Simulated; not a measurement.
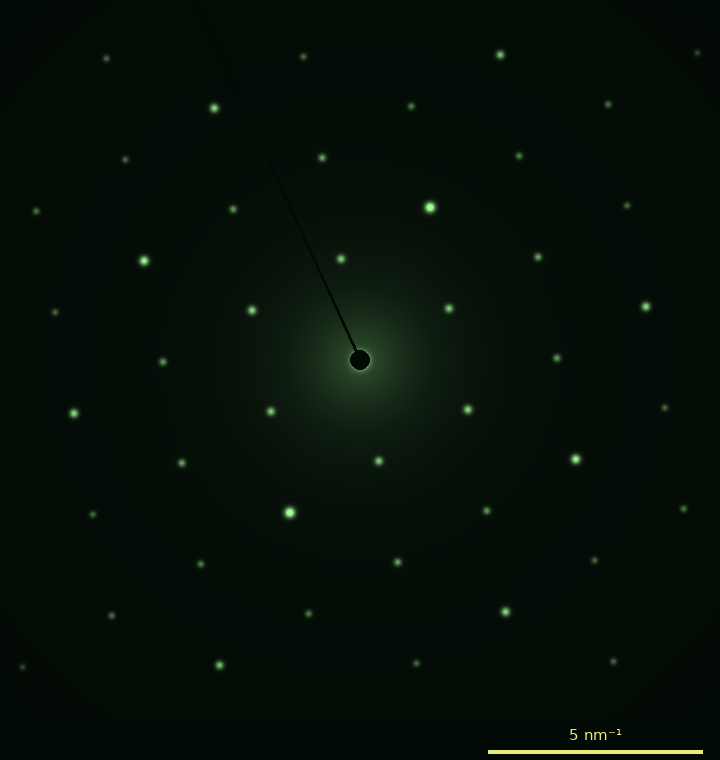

Kinematic zone-axis pattern, calculated for 100 keV electrons with B = 0.5 Å².

It belongs to K₂S, space group Fm-3m (No. 225), a = 7.191 Å. Structure: the geometry relaxed with DFT LDA, scalar-relativistic, plane waves, PAW; the starting structure was generated, so it need not be a known form of this composition.

### Determine the zone axis from the geometry of the pattern.

The spots form a centred rectangular net with both shortest vectors at d = 4.15 Å, 70.5° apart. They index as -1 1 -1 and -1 1 1, so the zone axis is [110] (or an equivalent direction of <110>).

### Which reflections of this zone are missing, and why?

The lattice centring (F) removes all reflections that break h + k = 2n, h + l = 2n.

### List the strongest reflections.

Strongest reflections with d > 1.28 Å, one of each family (|F|² from tabulated Gaussian fits of the electron scattering factors, times a small damping for the curvature of the Ewald sphere):

```tsv
hkl	d (Å)	I (strongest = 100)
2 -2 0	2.542	100
0 0 4	1.798	49
2 -2 4	1.468	29
0 0 2	3.595	26
1 -1 1	4.152	19
2 -2 2	2.076	9
```

Run time: the LDA elastic-constant run behind this (3 atoms in its input) needed 88 s on one thread (processor not recorded). Command: `dft run input.yaml --threads 1 --pin off --max-ram 1228MiB --backend cpu --events-out ev --progress --plain --runs-dir out`. The program was a development build.
